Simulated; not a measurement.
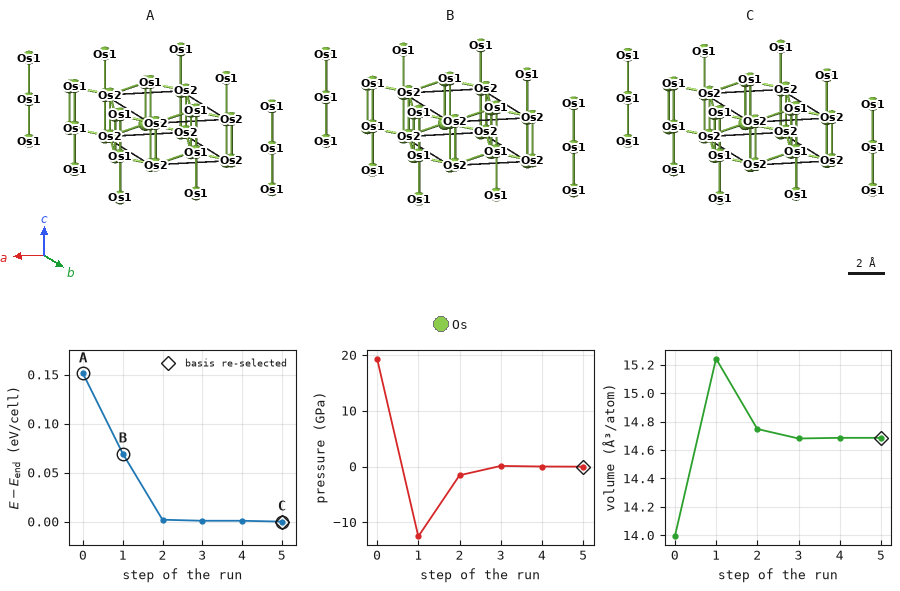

Frames of a relaxation of a crystal of Os (a generated structure, set up in P6/mmm), marked on the history of the run. A ball-and-stick model of the cell of the calculation, repeated 2 × 2 × 2 with one cell outlined, seen from a free direction.

Phase: omega (AlB2-type).

The calculation used DFT, PBE, plane waves (420 eV) with PAW, scalar-relativistic. Set-up: plane-wave cutoff 420 eV; k-point mesh 9 × 9 × 12; occupations fermi dirac; smearing width 0.1 eV; no spin polarisation; cell and atoms relaxed; force threshold 0.01 eV/Å; at most 60 steps.

What happens along the run?

Over 4 accepted moves (5 points after the start) the energy falls by 0.151 eV per cell of the calculation. All forces vanish by symmetry, so only the cell relaxes. Pressure: 19.35 GPa at the start and −0.03 GPa at the end. The SCF was repeated once at an unchanged geometry on a basis and grid sized afresh for the cell, which shifted the energy by 0.9 meV per cell of the calculation at most. No atom moves by more than 0.005 Å relative to the cell. The volume changes by +5.0 %, with a = b 4.292 → 4.324 Å (+0.7 %), c 2.631 → 2.721 Å (+3.4 %). Among the contacts that change: Os–Os 2.631 → 2.721 Å, Os–Os 2.806 → 2.843 Å, Os–Os 2.478 → 2.496 Å. The space group stays P6/mmm (No. 191). Energy changes below include the shifts from bases selected anew. From step 0 to 1: volume +8.9 %, energy −81.7 meV per cell of the calculation. From step 1 to 5: volume −3.7 %, energy −69.5 meV per cell of the calculation.

The PBE relaxation behind this (3 atoms in its input) took 48 s (wall time) on one thread of Intel Xeon Platinum 8259CL (Skylake/Cascade Lake). The command was `dft run input.yaml --threads 1 --pin off --max-ram 3584MiB --backend cpu --events-out ev --progress --plain --runs-dir out`. The host was shared, and the program was a development build.
